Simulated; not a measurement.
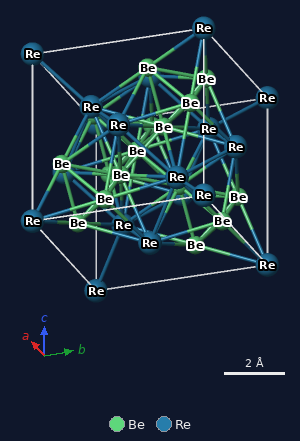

Normal modes of a crystal of Be$_{2}$Re (a generated structure), space group Fd-3m (No. 227), at the zone centre. A ball-and-stick model of the conventional cell (4 times the calculation's cell), seen from a free direction. Lengths and directions refer to the drawn axes.

Computed with an electronic-structure code, DFT PBE, scalar-relativistic, plane waves, PAW. Set-up: plane-wave cutoff 420 eV; k-point mesh 10 × 10 × 10; occupations fermi dirac; smearing width 0.15 eV; no spin polarisation.

The frequencies depend somewhat on the k-mesh and the smearing.

Q: List the optical modes.

A: The calculation's cell holds 6 atoms, so there are 15 optical modes, in 6 levels. The optical modes span T₂g + 2T₁u + T₂u + E_u + A₂u. No level is unstable.

```csv
level,symmetry,frequency (cm⁻¹),activity
1,T₂g,170,Raman-active
2,T₁u,397,infrared-active
3,T₂u,447,silent
4,E_u,590,silent
5,T₁u,632,infrared-active
6,A₂u,701,silent
```

The crystal is a metal, so free carriers screen the infrared response.

The displacement patterns (one member of each degenerate set):

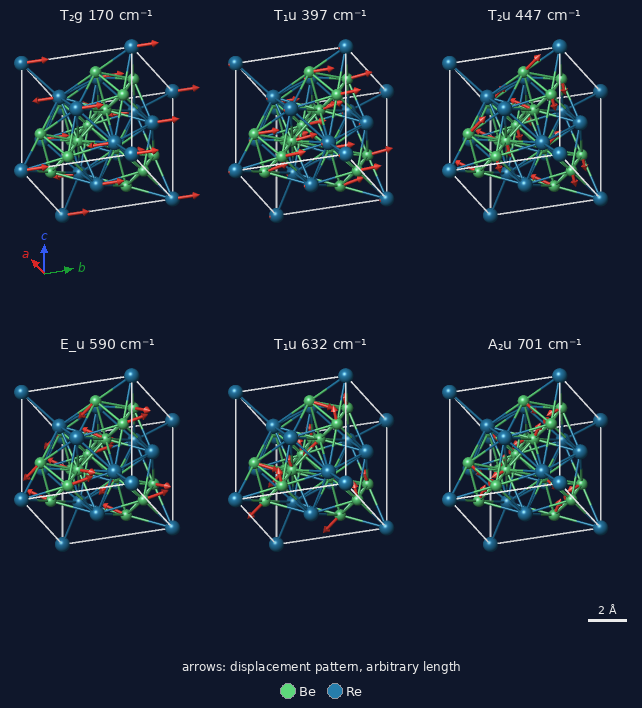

Cost: the PBE phonon run behind this took 99 s on one thread of Arm Neoverse V2, with a peak memory of 1.4 GiB. Launch command: `dft run input.yaml --threads 1 --pin off --max-ram 2048MiB --backend cpu --events-out ev --progress --plain --runs-dir out`. The host was shared, so the time is rough. The program was a development build.
